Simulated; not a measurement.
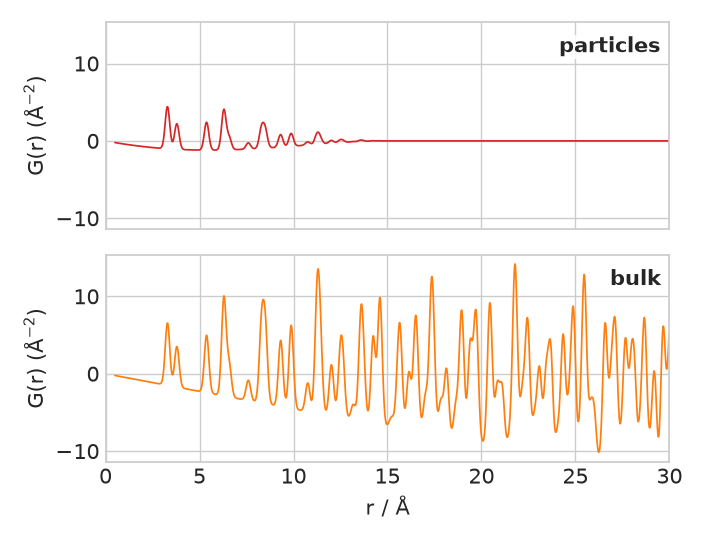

Simulated X-ray pair distribution function, G(r) = R(r)/r − 4πρ₀r, summed over the atomic distances of the structure with each pair weighted by the product of the atomic numbers (X-ray weights at Q = 0); every distance is a Gaussian of σ = 0.12 Å, for spherical particles of InSb with the bulk structure: the bulk G(r) is multiplied by the envelope of a sphere of diameter D, 1 − 3r/2D + r³/2D³, with no surface relaxation. The number density is 0.0363 atoms per Å³. Structure used: the end point of a relaxation with the program, DFT PBE, scalar-relativistic, plane waves, PAW; the starting structure was generated, so it need not be a known form of this composition.

Q: How large are the particles?

A: About 15 Å (1.5 nm): the signal is half of the bulk amplitude at r ≈ 5.2 Å and vanishes at r = D, fading from view somewhat earlier.

Q: Roughly how many atoms does one particle hold?

A: About 64 (number density 0.0363 Å⁻³ times πD³/6).

Timing: the PBE cell relaxation behind this (2 atoms in its input) took 20 s on one thread (processor not recorded). The program was a development build.
